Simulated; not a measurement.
# Dielectric response of KCl (110) films

Wanted: ε of rocksalt KCl (110) by finite fields on slabs, and the band edges against the vacuum where run.

Main program and level: unnamed code; plane-wave DFT, PBE, built-in PAW, in the first sound run; inputs show where later runs differ.

## 1. Set-up

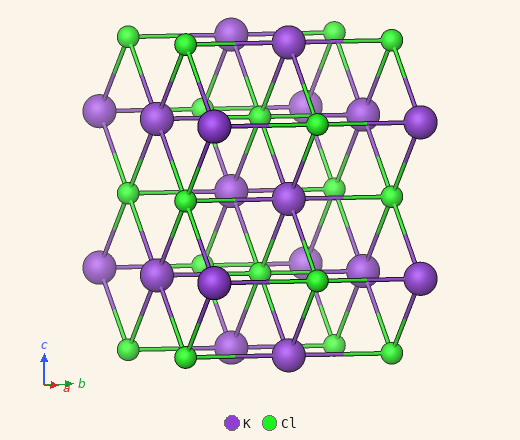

The cell as given, from the side, with the c axis up (potassium purple, chlorine green). 2×1×1 cells are drawn. Some periodic images of atoms are drawn too.

The cell holds 10 atoms: 5 K and 5 Cl. Cell: a = 4.448 Å, b = 6.290 Å, c = 26.895 Å, α = 90.0°, β = 90.0°, γ = 90.0°. It derives from KCl (rocksalt KCl). Vacuum lies along c.

Structure file:

```cif
data_structure
_symmetry_space_group_name_H-M 'P 1'
_symmetry_Int_Tables_number 1
_cell_length_a 4.4477
_cell_length_b 6.2900
_cell_length_c 26.8954
_cell_angle_alpha 90.000
_cell_angle_beta 90.000
_cell_angle_gamma 90.000
_cell_volume 752.43
loop_
_atom_site_label
_atom_site_type_symbol
_atom_site_fract_x
_atom_site_fract_y
_atom_site_fract_z
_atom_site_occupancy
K1 K 0.50000 0.50000 0.33463 1
Cl2 Cl 0.50000 0.00000 0.33463 1
K3 K 0.00000 0.00000 0.41731 1
Cl4 Cl 0.00000 0.50000 0.41731 1
K5 K 0.50000 0.50000 0.50000 1
Cl6 Cl 0.50000 0.00000 0.50000 1
K7 K 0.00000 0.00000 0.58269 1
Cl8 Cl 0.00000 0.50000 0.58269 1
K9 K 0.50000 0.50000 0.66537 1
Cl10 Cl 0.50000 0.00000 0.66537 1
```

## 2. Relaxing the film, 10 atoms, units 5

The structure is relaxed first, because levels and dipoles at a surface follow the positions of the outer atoms.

Input file input.yaml:

```yaml
crystal:
  lattice:
    - [4.44770165, 0.0, 0.0]
    - [0.0, 6.29, 0.0]
    - [0.0, 0.0, 26.8954033073]
  atoms:
    - { symbol: K, position: [0.5, 0.5, 0.3346296725] }
    - { symbol: Cl, position: [0.5, 0.0, 0.3346296725] }
    - { symbol: K, position: [0.0, 0.0, 0.4173148362] }
    - { symbol: Cl, position: [0.0, 0.5, 0.4173148362] }
    - { symbol: K, position: [0.5, 0.5, 0.5] }
    - { symbol: Cl, position: [0.5, 0.0, 0.5] }
    - { symbol: K, position: [0.0, 0.0, 0.5826851638] }
    - { symbol: Cl, position: [0.0, 0.5, 0.5826851638] }
    - { symbol: K, position: [0.5, 0.5, 0.6653703275] }
    - { symbol: Cl, position: [0.5, 0.0, 0.6653703275] }
kpoints:
  mp_grid: { grid: [6, 4, 1] }
hamiltonian:
  xc: pbe
scf:
  occupations: { method: fixed }
  convergence: { dr2_threshold: 1.0e-09 }
efield:
  axis: 3
  dipole_correction: true
  ramp_position: 0.97
  ramp_width: 0.06
relax:
  f_tol: 0.003
  max_steps: 100
output:
  write_potential: true
  write_density: true
  volumetric_format: npy
```

The run is started by

```sh
dft run input.yaml --threads 4 --pin off --max-ram 12288MiB --backend cpu --events-out ev --progress --plain --runs-dir out
```

Numbers of over 12 decimals in the logs are rounded to 6 here.

What it wrote:

```text
Engine: dft, aarch64-unknown-linux-gnu
Pseudopotentials: kind: paw
Pseudopotential: K, paw, valence charge 9, recommended cutoff 420 eV (normal), K.paw
Pseudopotential: Cl, paw, valence charge 7, recommended cutoff 420 eV (normal), Cl.paw
Functional definition: PBE
  parameter kappa = 0.804
  parameter beta = 0.066725
  exchange = pbe_x(kappa = kappa, mu = beta*pi^2/3)
  correlation = pbe_c(beta = beta)
Crystal: 10 atoms, lattice volume = 752.427 Å³
Basis set: ecut = 420 eV, 14767 PW (Γ), exchange–correlation on 60×90×360 points (8 copies of the dense FFT grid, shifted against one another)
Bands: 50, of which v1, the nominal top of the filled ones, is band 40 counted from 1 (39 counted from 0)
Symmetry: 4 space group operations
k-points: 12 of 24
Non-local potential: K, projectors of the file, l = 0: 3, l = 1: 2, l = 2: 2
Non-local potential: Cl, projectors of the file, l = 0: 2, l = 1: 2, l = 2: 2
PAW form: soft (Blöchl's): semilocal exchange-correlation on the pseudo side does not see the compensation charge
PAW one-centre angular grid: K, 110 points (default); XC on 64 Gauss nodes
PAW one-centre angular grid: Cl, 110 points (default); XC on 64 Gauss nodes
Initial density: superposition of atomic densities (neutral atoms: chi_scale 0, normalization atom), corrected by the library's trained network
Initial wavefunctions: pseudopotential atomic-orbital guess
Functional: x = pbe(κ = 0.804, μ = 0.219515), c = pbe(β = 0.066725)
SCF iter   1: F=—  HF=-13105.187230 eV  |F-HF|=—  |Δ(HF+E_count)|=         —  Δρ=4.22e-4  dr2=5.96e-3  ethr=1.77e-3  p=0.000 e·Å  D=2.15e-14 V/Å  ΔV_dip=-0.00 eV  dr2_dipole=6.96e-12  V_vac-E_F(+/−)=5.47/5.47 eV  ⟨swp⟩=6.0  Hψ=1965  notcnv=0  defer=91
efield: sawtooth ramp at fractional position 0.9700 (set: `efield.ramp_position`, or a place that a band, a saddle search or an elastic batch's reference lends), width 0.0600; the density the first Hamiltonian is built on has a dipole p = 0.000 e·Å; the dipole correction subtracts the counter field D = 2.15e-14 V/Å, which shifts the + side's vacuum level by -0.00 eV against the − side's; the planar-averaged density in the ramp window peaks in size at 1.5e-6 e/Å³
preconditioner: auto → Resta (q_TF=auto, 1.878 Å⁻¹)  ε∞=1.7  [insulator: Δε(μ)=4.242 eV  Ē_g=13.566 eV  n_scr=92 (ndim 8)  ℏωp=11.3 eV  f_vac=0.569  ε∞_Penn≈1.7  vacuum switching on, ρ_ref=1.3e-2 e/Å³]
SCF iter   2: F=—  HF=-13105.189317 eV  |F-HF|=—  |Δ(HF+E_count)|=   2.09e-3  Δρ=1.76e-4  dr2=5.26e-4  ethr=7.45e-6  p=-0.000 e·Å  D=-5.70e-7 V/Å  ΔV_dip=0.00 eV  dr2_dipole=1.19e-11  V_vac-E_F(+/−)=5.56/5.56 eV  ⟨swp⟩=4.9  Hψ=1214  notcnv=0  defer=97
density mixer auto → msr1: gapped (density of states about μ 0.00 of a free-electron gas's, 92 screened modes)
SCF iter   3: F=—  HF=-13105.190675 eV  |F-HF|=—  |Δ(HF+E_count)|=   1.36e-3  Δρ=7.31e-5  dr2=8.01e-5  ethr=6.58e-7  p=0.000 e·Å  D=4.73e-7 V/Å  ΔV_dip=-0.00 eV  dr2_dipole=4.16e-12  V_vac-E_F(+/−)=5.58/5.58 eV  ⟨swp⟩=4.6  Hψ=991  notcnv=0  defer=96
SCF iter   4: F=—  HF=-13105.190972 eV  |F-HF|=—  |Δ(HF+E_count)|=   2.96e-4  Δρ=1.71e-5  dr2=3.68e-6  ethr=1.00e-7  p=-0.000 e·Å  D=-4.50e-7 V/Å  ΔV_dip=0.00 eV  dr2_dipole=5.04e-12  V_vac-E_F(+/−)=5.59/5.59 eV  ⟨swp⟩=4.2  Hψ=1005  notcnv=0  defer=96
SCF iter   5: F=—  HF=-13105.190843 eV  |F-HF|=—  |Δ(HF+E_count)|=   1.29e-4  Δρ=5.80e-6  dr2=2.06e-7  ethr=4.60e-9  p=0.000 e·Å  D=1.65e-7 V/Å  ΔV_dip=-0.00 eV  dr2_dipole=4.38e-13  V_vac-E_F(+/−)=5.59/5.59 eV  ⟨swp⟩=2.0  Hψ=816  notcnv=0  defer=95
SCF iter   6: F=—  HF=-13105.190843 eV  |F-HF|=—  |Δ(HF+E_count)|=   2.79e-7  Δρ=1.21e-6  dr2=1.21e-8  ethr=2.57e-10  p=-0.000 e·Å  D=-6.05e-8 V/Å  ΔV_dip=0.00 eV  dr2_dipole=1.12e-13  V_vac-E_F(+/−)=5.59/5.59 eV  ⟨swp⟩=2.0  Hψ=922  notcnv=0  defer=95
SCF iter   7: F=-13105.190843 eV  HF=-13105.190843 eV  |F-HF|=1.13e-9  |Δ(HF+E_count)|=   8.02e-9  Δρ=2.94e-7  dr2=7.64e-10  ethr=1.25e-12  p=0.000 e·Å  D=2.79e-8 V/Å  ΔV_dip=-0.00 eV  dr2_dipole=1.12e-14  V_vac-E_F(+/−)=5.59/5.59 eV  ⟨swp⟩=7.5  Hψ=3424  notcnv=0
SCF 1 converged in 7 iterations: F = -13105.190843 eV  dr2 = 7.64e-10
  greatest PAW one-centre occupation: 0.987 electrons in one spin orbital (limit 2), on the K atom at site 6 (counted from 0), in its partial waves of l = 0
relax step   1: F+E_penalty+E_count = -13105.19084299 eV  Δ(F+E_penalty+E_count) = +0.000e0 eV  max|allowed force component| = 1.539e-1 eV/Å  Δτ_max = 0.0000 Å  (7 SCF iters, accepted)
Initial density: handed on by an earlier stage of this run
Initial wavefunctions: those handed on with the density
iter 1 solved again at ethr=2.52e-5 eV; its pass at ethr=3.10e-3 eV (dr2=2.02e-2 eV) is discarded
SCF iter   1: F=—  HF=-13105.221665 eV  |F-HF|=—  |Δ(HF+E_count)|=         —  Δρ=8.42e-4  dr2=2.11e-2  ethr=2.52e-5  p=0.000 e·Å  D=2.79e-8 V/Å  ΔV_dip=-0.00 eV  dr2_dipole=3.27e-15  V_vac-E_F(+/−)=5.63/5.63 eV  ⟨swp⟩=2.3  Hψ=2148  notcnv=0  defer=94
efield: sawtooth ramp at fractional position 0.9700 (set: `efield.ramp_position`, or a place that a band, a saddle search or an elastic batch's reference lends), width 0.0600; the density the first Hamiltonian is built on has a dipole p = 0.000 e·Å; the dipole correction subtracts the counter field D = 2.79e-8 V/Å, which shifts the + side's vacuum level by -0.00 eV against the − side's; the planar-averaged density in the ramp window peaks in size at 5.8e-8 e/Å³
preconditioner: auto → Resta (q_TF=auto, 1.878 Å⁻¹)  ε∞=1.7  [insulator: Δε(μ)=4.298 eV  Ē_g=13.551 eV  n_scr=92 (ndim 8)  ℏωp=11.3 eV  f_vac=0.566  ε∞_Penn≈1.7  vacuum switching on, ρ_ref=1.3e-2 e/Å³]
SCF iter   2: F=—  HF=-13105.216529 eV  |F-HF|=—  |Δ(HF+E_count)|=   5.14e-3  Δρ=4.18e-4  dr2=1.36e-3  ethr=2.52e-5  p=0.000 e·Å  D=1.47e-8 V/Å  ΔV_dip=-0.00 eV  dr2_dipole=7.94e-15  V_vac-E_F(+/−)=5.71/5.71 eV  ⟨swp⟩=3.2  Hψ=803  notcnv=0  defer=97  κ⁻¹=1.0e0(r=1)
density mixer auto → broyden: gapped, where msr1 would fit the directions that read negative (density of states about μ 0.00 of a free-electron gas's, 92 screened modes)
SCF iter   3: F=—  HF=-13105.216511 eV  |F-HF|=—  |Δ(HF+E_count)|=   1.78e-5  Δρ=1.70e-4  dr2=2.58e-4  ethr=1.70e-6  p=-0.000 e·Å  D=-5.87e-9 V/Å  ΔV_dip=0.00 eV  dr2_dipole=1.84e-14  V_vac-E_F(+/−)=5.74/5.74 eV  ⟨swp⟩=3.2  Hψ=660  notcnv=0  defer=96  κ⁻¹=2.5e-2(r=2)
SCF iter   4: F=—  HF=-13105.216554 eV  |F-HF|=—  |Δ(HF+E_count)|=   4.30e-5  Δρ=3.59e-5  dr2=6.91e-6  ethr=3.22e-7  p=-0.000 e·Å  D=-5.96e-8 V/Å  ΔV_dip=0.00 eV  dr2_dipole=5.03e-14  V_vac-E_F(+/−)=5.75/5.75 eV  ⟨swp⟩=3.0  Hψ=849  notcnv=0  defer=96  κ⁻¹=4.8e-4(r=3)
[...]
SCF iter   5: F=—  HF=-13105.221398 eV  |F-HF|=—  |Δ(HF+E_count)|=   1.19e-4  Δρ=5.42e-6  dr2=1.27e-7  ethr=1.70e-9  p=0.000 e·Å  D=4.37e-8 V/Å  ΔV_dip=-0.00 eV  dr2_dipole=2.35e-14  V_vac-E_F(+/−)=5.77/5.77 eV  ⟨swp⟩=2.0  Hψ=837  notcnv=0  defer=79  κ⁻¹=3.8e-5(r=4)
SCF iter   6: F=—  HF=-13105.221398 eV  |F-HF|=—  |Δ(HF+E_count)|=   1.49e-7  Δρ=1.41e-6  dr2=1.04e-8  ethr=1.59e-10  p=-0.000 e·Å  D=-7.40e-9 V/Å  ΔV_dip=0.00 eV  dr2_dipole=2.70e-15  V_vac-E_F(+/−)=5.77/5.77 eV  ⟨swp⟩=2.0  Hψ=977  notcnv=0  defer=79  κ⁻¹=9.6e-6(r=5)
SCF iter   7: F=-13105.221398 eV  HF=-13105.221398 eV  |F-HF|=6.17e-10  |Δ(HF+E_count)|=   1.25e-8  Δρ=3.24e-7  dr2=5.33e-10  ethr=1.25e-12  p=0.000 e·Å  D=1.73e-9 V/Å  ΔV_dip=-0.00 eV  dr2_dipole=2.02e-17  V_vac-E_F(+/−)=5.77/5.77 eV  ⟨swp⟩=7.2  Hψ=3220  notcnv=0
SCF 3 converged in 7 iterations: F = -13105.221398 eV  dr2 = 5.33e-10
relax step   3: F+E_penalty+E_count = -13105.22139792 eV  Δ(F+E_penalty+E_count) = -4.954e-3 eV  max|allowed force component| = 9.635e-3 eV/Å  Δτ_max = 0.0367 Å  (7 SCF iters, accepted)
SCF iter   1: F=—  HF=-13105.221617 eV  |F-HF|=—  |Δ(HF+E_count)|=         —  Δρ=5.43e-5  dr2=1.01e-4  ethr=1.05e-6  p=0.000 e·Å  D=1.73e-9 V/Å  ΔV_dip=-0.00 eV  dr2_dipole=6.23e-16  V_vac-E_F(+/−)=5.78/5.78 eV  ⟨swp⟩=3.2  Hψ=1048  notcnv=0  defer=96
efield: sawtooth ramp at fractional position 0.9700 (set: `efield.ramp_position`, or a place that a band, a saddle search or an elastic batch's reference lends), width 0.0600; the density the first Hamiltonian is built on has a dipole p = 0.000 e·Å; the dipole correction subtracts the counter field D = 1.73e-9 V/Å, which shifts the + side's vacuum level by -0.00 eV against the − side's; the planar-averaged density in the ramp window peaks in size at 8.8e-8 e/Å³
preconditioner: auto → Resta (q_TF=auto, 1.878 Å⁻¹)  ε∞=1.7  [insulator: Δε(μ)=4.318 eV  Ē_g=13.563 eV  n_scr=92 (ndim 8)  ℏωp=11.3 eV  f_vac=0.566  ε∞_Penn≈1.7  vacuum switching on, ρ_ref=1.3e-2 e/Å³]
SCF iter   2: F=—  HF=-13105.221577 eV  |F-HF|=—  |Δ(HF+E_count)|=   4.08e-5  Δρ=2.57e-5  dr2=6.57e-6  ethr=1.26e-7  p=0.000 e·Å  D=7.43e-9 V/Å  ΔV_dip=-0.00 eV  dr2_dipole=3.54e-15  V_vac-E_F(+/−)=5.77/5.77 eV  ⟨swp⟩=2.0  Hψ=769  notcnv=0  defer=95  κ⁻¹=1.0e0(r=1)
density mixer auto → broyden: gapped, where msr1 would fit the directions that read negative (density of states about μ 0.00 of a free-electron gas's, 92 screened modes)
SCF iter   3: F=—  HF=-13105.221465 eV  |F-HF|=—  |Δ(HF+E_count)|=   1.11e-4  Δρ=1.03e-5  dr2=8.93e-7  ethr=8.21e-9  p=0.000 e·Å  D=2.26e-8 V/Å  ΔV_dip=-0.00 eV  dr2_dipole=3.40e-14  V_vac-E_F(+/−)=5.77/5.77 eV  ⟨swp⟩=2.3  Hψ=768  notcnv=0  defer=70  κ⁻¹=2.6e-2(r=2)
SCF iter   4: F=—  HF=-13105.221465 eV  |F-HF|=—  |Δ(HF+E_count)|=   5.61e-8  Δρ=2.23e-6  dr2=2.77e-8  ethr=1.12e-9  p=-0.000 e·Å  D=-4.01e-8 V/Å  ΔV_dip=0.00 eV  dr2_dipole=9.26e-15  V_vac-E_F(+/−)=5.77/5.77 eV  ⟨swp⟩=2.2  Hψ=906  notcnv=0  defer=80  κ⁻¹=9.6e-4(r=3)
SCF iter   5: F=—  HF=-13105.221465 eV  |F-HF|=—  |Δ(HF+E_count)|=   2.19e-8  Δρ=8.51e-7  dr2=3.43e-9  ethr=3.46e-11  p=-0.000 e·Å  D=-1.40e-8 V/Å  ΔV_dip=0.00 eV  dr2_dipole=1.86e-15  V_vac-E_F(+/−)=5.77/5.77 eV  ⟨swp⟩=2.2  Hψ=764  notcnv=0  defer=80  κ⁻¹=5.9e-5(r=4)
SCF iter   6: F=-13105.221465 eV  HF=-13105.221465 eV  |F-HF|=1.02e-10  |Δ(HF+E_count)|=   3.45e-9  Δρ=1.33e-7  dr2=9.46e-11  ethr=1.25e-12  p=0.000 e·Å  D=3.99e-9 V/Å  ΔV_dip=-0.00 eV  dr2_dipole=3.96e-16  V_vac-E_F(+/−)=5.77/5.77 eV  ⟨swp⟩=7.3  Hψ=3124  notcnv=0
SCF 4 converged in 6 iterations: F = -13105.221465 eV  dr2 = 9.46e-11
relax step   4: F+E_penalty+E_count = -13105.22146523 eV  Δ(F+E_penalty+E_count) = -6.732e-5 eV  max|allowed force component| = 1.635e-3 eV/Å  Δτ_max = 0.0045 Å  (6 SCF iters, accepted)
NSCF: frozen V_eff on 12 k-points
the search or the solves at the SCF's close seem to have found levels that the self-consistency loop had missed (the run counts 1). By its estimate they hold under 1e-12 electrons; where the run keeps them, the occupations were computed again with them
WARN: The output density's exchange-correlation potential varies sharply where the density is thin. Do not read a vacuum level from v_tot or v_xc, or from such a field of the output density. On a cell that repeats whose density bears no net charge and no dipole along the vacuum's axis use v_es (v_loc + v_h of the components); under efield.dipole_correction with no amplitude use v_es + v_field, which holds any externa [...]
SCF converged after 6 iterations
Stability not checked: this state was not tested for a lower state beside it, because the mixer in use, unlike msr1, does not test its closes by its own steps (another_mixer; see scf.mixing.algorithm and scf.lower_state_search)
Free energy (F): -13105.221465 eV
Harris-Foulkes:  -13105.221465 eV  (|F-HF|=1.02e-10)
Internal energy: -13105.221465 eV  (E = F + TS)
E sigma→0 (E₀):  -13105.221465 eV
Fermi energy:    -2.801252 eV
Dipole field:    D = -0.000000 V/Å  (p = -0.000000 e·Å, saw-weighted, corrected)
Work function:   Φ+ = 5.7731 eV   Φ− = 5.7731 eV
Levels:          The Fermi level and band energies are counted from a zero that moves with the ramp; work functions are not
--- Per-component energies (eV) ---
  E_band       = -994.387191
  E_kinetic    = 2078.621332
  E_local      = -36257.161347  (includes V_loc(G=0)·N_el)
  E_nonlocal   = 205.103940
  E_hartree    = 17273.353802
  E_xc         = -1215.040864
  E_vxc        = -1438.986913  (∫ρ·V_xc dr)
  E_paw        = -7205.731869  (= ΣΔE_a)
  E_vpaw       = -128.672076  (= ΣTr[D̂ρ^β])
  E_aug_tail   = 0.000430  (compensation charges beyond the density's cutoff)
  E_efield     = 0.000000  (sawtooth field / dipole correction)
  E_vefield    = 0.000000  (∫n·V_field dr)
  E_ewald      = 12015.633111
  E_smearing   = -0.000000  (= −TS)
  E_closure    = -0.000000  (closes the sum)
  Σ components = -13105.221465   (vs F -13105.221465, Δ=0.00e0)
--- Forces (eV/Å), atoms counted from 1 ---
  atom   1  K      0.00000000     0.00000000     0.00066231
  atom   2  Cl     0.00000000     0.00000000    -0.00062557
  atom   3  K      0.00000000     0.00000000     0.00163449
  atom   4  Cl     0.00000000     0.00000000    -0.00109829
  atom   5  K      0.00000000     0.00000000    -0.00000001
  atom   6  Cl     0.00000000     0.00000000     0.00000002
  atom   7  K      0.00000000     0.00000000    -0.00163450
  atom   8  Cl     0.00000000     0.00000000     0.00109830
  atom   9  K      0.00000000     0.00000000    -0.00066231
  atom  10  Cl     0.00000000     0.00000000     0.00062560
  max |Σ_I F_I| component: 3.71e-8 eV/Å
--- Band table (eV; the first three rows and the last of 12) ---
  k-point 0: bands = [... 36 lower, -3.1401, -3.0235, -2.8125, -2.8013, 1.5142, 1.7191, 2.6240, 3.1487, ... 6 higher]
  k-point 1: bands = [... 36 lower, -3.1168, -3.0302, -2.8229, -2.8128, 1.8410, 1.9810, 2.9077, 3.3327, ... 6 higher]
  k-point 2: bands = [... 36 lower, -3.1116, -3.0371, -2.8331, -2.8241, 2.2865, 2.3627, 3.2271, 3.3368, ... 6 higher]
  k-point 11: bands = [... 36 lower, -3.2458, -3.2412, -3.0502, -3.0437, 3.4428, 3.4624, 4.2170, 4.2229, ... 6 higher]
--- Relaxed structure (4 steps of the walk, 4 accepted, 0 SCFs on fresh bases) ---
  F+E_penalty+E_count = -13105.22146523 eV   max|allowed force component| = 1.635e-3 eV/Å
  atoms:
    - { symbol: K, position: [0.5, 0.5, 0.335413] }
    - { symbol: Cl, position: [0.5, 0.0, 0.332342] }
    - { symbol: K, position: [0.0, 0.0, 0.413235] }
    - { symbol: Cl, position: [0.0, 0.5, 0.414525] }
    - { symbol: K, position: [0.5, 0.5, 0.500000] }
    - { symbol: Cl, position: [0.5, 0.0, 0.500000] }
    - { symbol: K, position: [0.0, 0.0, 0.586765] }
    - { symbol: Cl, position: [0.0, 0.5, 0.585475] }
    - { symbol: K, position: [0.5, 0.5, 0.664587] }
    - { symbol: Cl, position: [0.5, 0.0, 0.667658] }
```

Wall time 33 s (4 threads of Arm Neoverse V1, shared host); peak memory 1.2 GiB.

Relaxation path:

| step | energy less that of the first step (eV) | largest force component (eV/Å) |
| --- | --- | --- |
| 1 | 0.0000 | 0.1539 |
| 2 | -0.0256 | 0.0761 |
| 3 | -0.0306 | 0.0096 |
| 4 | -0.0306 | 0.0016 |

The run keeps the 4 symmetry operations that it works with, so distortions that break them were not tested.

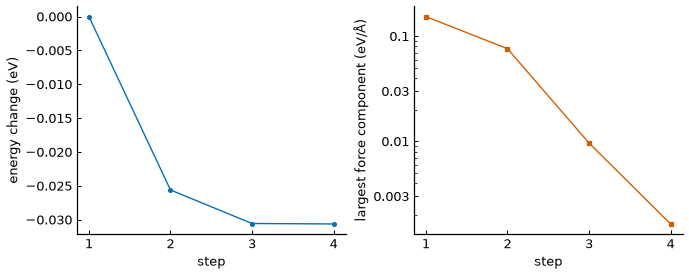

Energy and largest force along the relaxation.

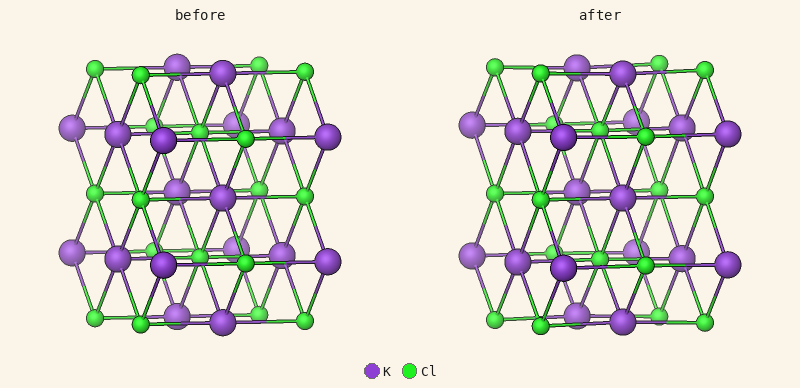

Before and after, at one scale.

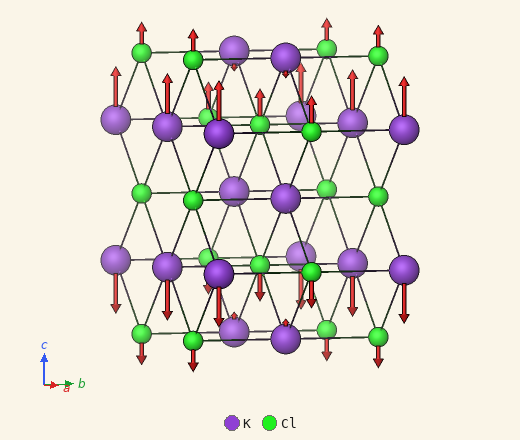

Displacements in the relaxation, exaggerated; the longest in the cell stands for 0.11 Å. 2×1×1 cells are drawn. Some periodic images of atoms are drawn too.

The atoms that moved most (Å):

| atom | dx | dy | dz | length |
| --- | --- | --- | --- | --- |
| K3 | 0.000 | 0.000 | -0.110 | 0.110 |
| K7 | 0.000 | 0.000 | 0.110 | 0.110 |
| Cl8 | 0.000 | 0.000 | 0.075 | 0.075 |
| Cl4 | 0.000 | 0.000 | -0.075 | 0.075 |
| Cl2 | 0.000 | 0.000 | -0.062 | 0.062 |
| Cl10 | 0.000 | 0.000 | 0.062 | 0.062 |
| K1 | 0.000 | 0.000 | 0.021 | 0.021 |
| K9 | 0.000 | 0.000 | -0.021 | 0.021 |

This step gave:

```yaml
gap_on_the_k_mesh: 4.315 eV
dipole_along_the_normal: -4.08e-8 e·Å
ionisation_energy_upper_face: 5.773 eV
electron_affinity_upper_face: 1.458 eV
```

Running mean over 2.224 Å of the planar mean; the ramp of the sawtooth is left out. The electron's electrostatic potential energy less the highest filled level by z:

| z (Å) | electron's electrostatic potential energy less the highest filled level (eV) |
| --- | --- |
| 4 | 5.77 |
| 6 | 5.76 |
| 8 | 2.88 |
| 10 | 0.731 |
| 12 | 1.28 |
| 14 | 1.17 |
| 16 | 0.925 |
| 18 | 1.10 |
| 20 | 5.59 |
| 22 | 5.77 |

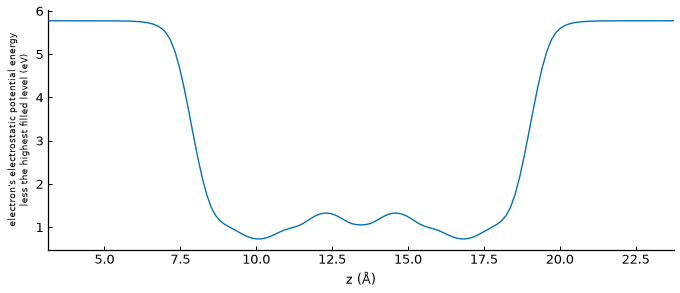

Electron's electrostatic potential energy less the highest filled level, plotted against z.

The relaxation took 4 steps and lowered the energy by 0.031 eV; the largest force on the free atoms ends at 0.0016 eV/Å.

The gap is 4.32 eV, with the valence edge 5.77 eV and the conduction edge 1.46 eV under the upper vacuum level.

[end of part 1 of 5]

[Logs are printed without paths, hosts, clocks, repeated set-up lines and the standing remarks that a program may print on its own settings, such as how far it seeks lower states.]

[Hosts, paths, dates, database ids (printed as entryN), source tags and the programs' standing remarks are cut or masked in the printed files.]

[Maps of the electrostatic potential energy from the program leave out the sawtooth potential of an applied field or a dipole correction, so their vacuum need not be flat; planar profiles and work functions include it.]
